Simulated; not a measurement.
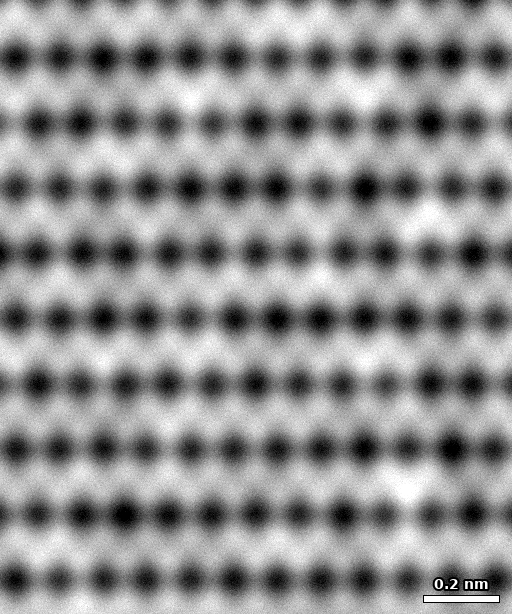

Phase-contrast TEM-like image of Si (Pm-3m, No. 221). Simulated in the weak-phase-object approximation with neutral-atom potentials: 300 kV, Cs = 40 µm, defocus −106 Å (negative is underfocus), defocus spread 8 Å, aperture 1.15 1/Å. Shot noise and the speckle of an amorphous layer were added. Atomic positions: coordinates from a relaxation with DFT r2SCAN, scalar-relativistic, plane waves, PAW; the starting structure was generated, so it need not be a known form of this composition.

Space group Pm-3m (No. 221). a = 2.526 Å, b = 2.526 Å, c = 2.526 Å, α = 90.00°, β = 90.00°, γ = 90.00°
| atom | site | symmetry | x | y | z |
| --- | --- | --- | --- | --- | --- |
| Si | 1a | m-3m | 0.0000 | 0.0000 | 0.0000 |

### Which beam direction gives this image, [211], [001], [111] or [221]? (Directions equivalent by symmetry count as one.)

[221]. The projected cells are 1.46 × 1.79 Å, 90° for [211]; 2.53 × 2.53 Å, 90° for [001]; 2.06 × 2.06 Å, 120° for [111]; 1.19 × 1.88 Å, 108° for [221], and the image repeats as the [221] one does.

Cost: the r2SCAN cell relaxation behind this took 73 s of wall time on one thread (processor not recorded). The program was a development build.
